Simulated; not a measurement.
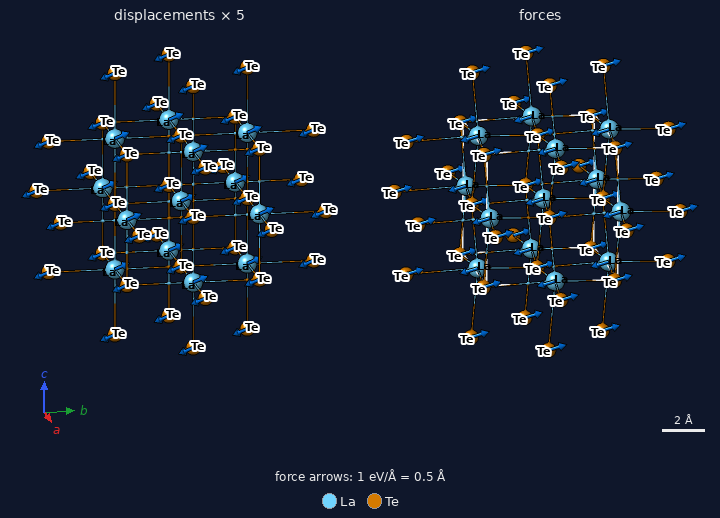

Left: a crystal of LaTe (built on the rocksalt type), with blue arrows for the displacements applied to it (without the part that the change of the cell carries along). Right: the displaced structure with the computed forces. Besides, the cell is strained by +1.5 % roughly along [1 −1 −3], +0.7 % roughly along [2 0 1], −1.2 % roughly along [1 3 −1] (volume +1.0 %). A ball-and-stick model of the conventional cell (4 times the calculation's cell), seen slightly off an axis. Lengths and directions refer to the drawn axes.

Computed with DFT PBE, scalar-relativistic, plane waves, PAW. Settings: plane-wave cutoff 420 eV; k-point mesh 10 × 10 × 10; occupations gaussian; smearing width 0.05 eV; no spin polarisation.

### Where do the forces point?

Atoms are displaced by 0.18 Å relative to the cell: La 0.18 Å along [1 2 1], Te 0.18 Å along [−1 −2 −1]. No relaxation follows. Among the bonded contacts that change: La–Te 3.244 → 2.941 to 3.498 Å. The space group (tolerance 0.01 Å) goes from Fm-3m (No. 225) to P1 (No. 1). The energy rises by 174 meV per atom. Pressure: 0.0 GPa before, 2.0 GPa after. The principal stresses (compression positive) are 6.3 GPa roughly along b, 0.3 GPa along [2 0 −1], −0.6 GPa roughly along [2 1 3]. The largest forces, 2 eV/Å, act on La and Te; on the Te atom it points along [1 3 1]. The forces point straight back along the displacements (cosine −0.98). Both are metals.

Of two timed runs behind this (PBE single point; inputs of 2 atoms), the shorter took 3.7 s of wall time and the longer 68 s, on 2 threads of Arm Neoverse N1. Launch command: `dft run input.yaml --threads 2 --pin off --max-ram 3072MiB --backend cpu --events-out ev --progress --plain --runs-dir out`. The hosts were shared, and the program was a development build.
